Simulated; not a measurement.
System: ZnS, space group P6_3mc (No. 186) (cell built by us, not taken from a database).

Input file:
```
crystal:
  lattice:
    - [3.8451087687, 0.0, 0.0]
    - [-1.9225543844, 3.329961874, 0.0]
    - [0.0, 0.0, 6.3054886726]
  atoms:
    - { symbol: Zn, position: [0.6666666667, 0.3333333333, 0.6453889565] }
    - { symbol: Zn, position: [0.3333333333, 0.6666666667, 0.1453889565] }
    - { symbol: S, position: [0.6666666667, 0.3333333333, 0.0199026125] }
    - { symbol: S, position: [0.3333333333, 0.6666666667, 0.5199026125] }
basis:
  ecutwfc: 420
kpoints:
  mp_grid: { grid: [12, 12, 4] }
hamiltonian:
  xc: pbe
scf:
  occupations: { method: fixed }
output:
  eigenvalues: true
phonons:
  method: dfpt
  dielectric: true
  rigid_motions: translations
  eigenvectors: true
  qmesh: [2, 2, 1]
  temperatures: { t_max: 1000, t_step: 100 }
  qpath:
    path:
      - [[0.0, 0.0, 0.0], [0.5, 0.0, 0.0], [0.33333333, 0.33333333, 0.0], [0.0, 0.0, 0.0], [0.0, 0.0, 0.5], [0.5, 0.0, 0.5], [0.33333333, 0.33333333, 0.5], [0.0, 0.0, 0.5]]
      - [[0.5, 0.0, 0.5], [0.5, 0.0, 0.0]]
      - [[0.33333333, 0.33333333, 0.5], [0.33333333, 0.33333333, 0.0]]
    npoints: 8
```

Launched with:
```bash
dft run input.yaml --threads 1 --pin off --max-ram 2560MiB --backend cpu --events-out ev --progress --plain --runs-dir out
```

Calculation: harmonic phonon frequencies at the irreducible points of a q mesh with atoms at rest in the given cell, q in fractions of the reciprocal cell vectors, no long-range term at q = 0, imaginary frequencies are negative, the first points where there are many; plane waves with PAW datasets. Level: PBE, no spin polarisation.

- wave cutoff: 420 eV
- k mesh: 12×12×4
- occupations: fixed
- pressure: 0 GPa
- phonon method: linear response
- q mesh: 2×2×1

What does the calculation give for the phonon frequencies at several wave vectors (in fractions of the reciprocal vectors of the given cell)?

No frequency is imaginary, so the structure is stable to these displacements at the wave vectors computed. The highest mode among the wave vectors computed lies at 322.8 cm⁻¹, at (0 −0.5 0) (at the zone centre itself the field of polar modes is left out).

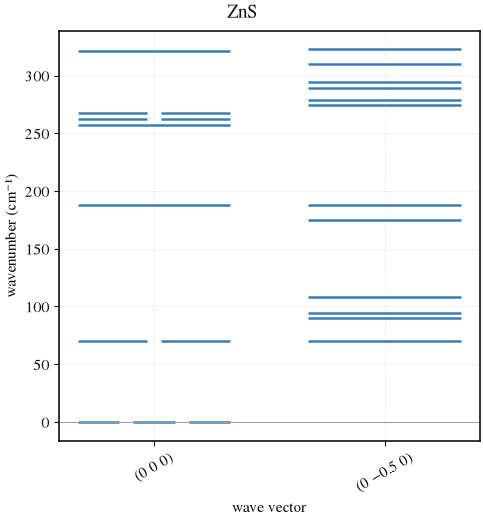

Imaginary frequencies are drawn as negative.

Keep in mind: response not fully shown to be converged on the k mesh.

The PBE phonon run behind this took 10 min of wall time on one thread of Arm Neoverse V1, with a peak memory of 1.5 GiB. The host was shared, so the time is rough. The program was a development build.
